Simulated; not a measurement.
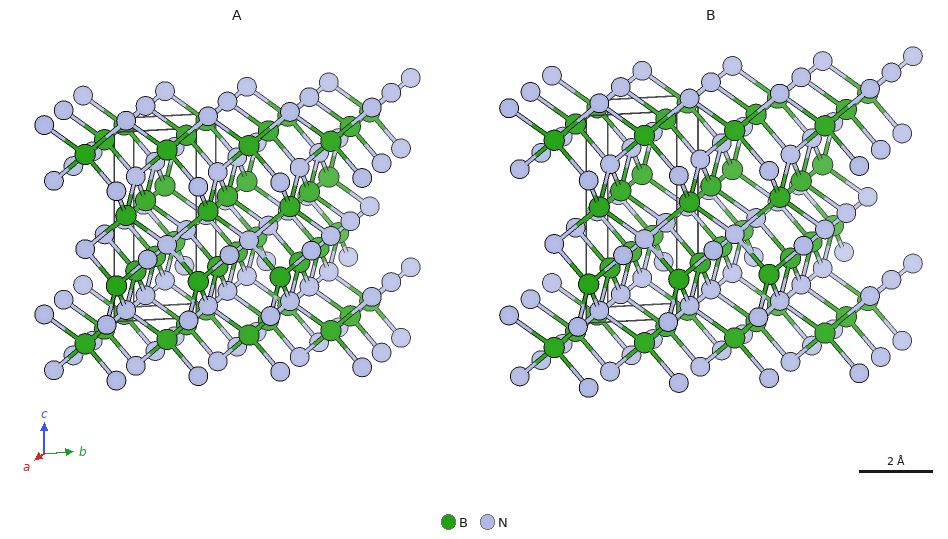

Two geometries of a crystal of BN (a generated structure, set up in P6_422) (coarse preliminary run), drawn at one scale. One is the start of a relaxation, the other its converged end. A ball-and-stick model of the cell of the calculation, repeated 3 × 3 × 1 with one cell outlined, seen slightly off an axis.

All numbers below come from DFT PBE, scalar-relativistic, plane waves, PAW. Set-up: plane-wave cutoff 420 eV; k-point mesh 12 × 12 × 4; occupations gaussian; smearing width 0.1 eV; no spin polarisation; cell and atoms relaxed; force threshold 0.04 eV/Å; at most 70 steps.

Question: Which geometry has the lower energy?

Answer: Structure B is the relaxed one. The energy falls by 637 meV per atom in 7 accepted moves (9 points after the start). All forces vanish by symmetry, so only the cell relaxes. The pressure goes from 180.05 to 0.08 GPa. At 2 points the geometry stayed and the basis and grid were re-selected for the new cell (energy shift of 31.5 meV per atom at most each time). The atoms keep their places relative to the cell (all moves are under 0.005 Å). The volume changes by +32.9 %, with a = b 2.369 → 2.610 Å (+10.2 %), c 5.325 → 5.829 Å (+9.5 %). Among the contacts that change: B–N 1.480 → 1.627 Å. The space group stays P6_422 (No. 181). Cost: 36 s on 1 thread of AMD EPYC 7R43 64-Core Processor (Zen 3), with other jobs on the host, peak memory 0.39 GiB.
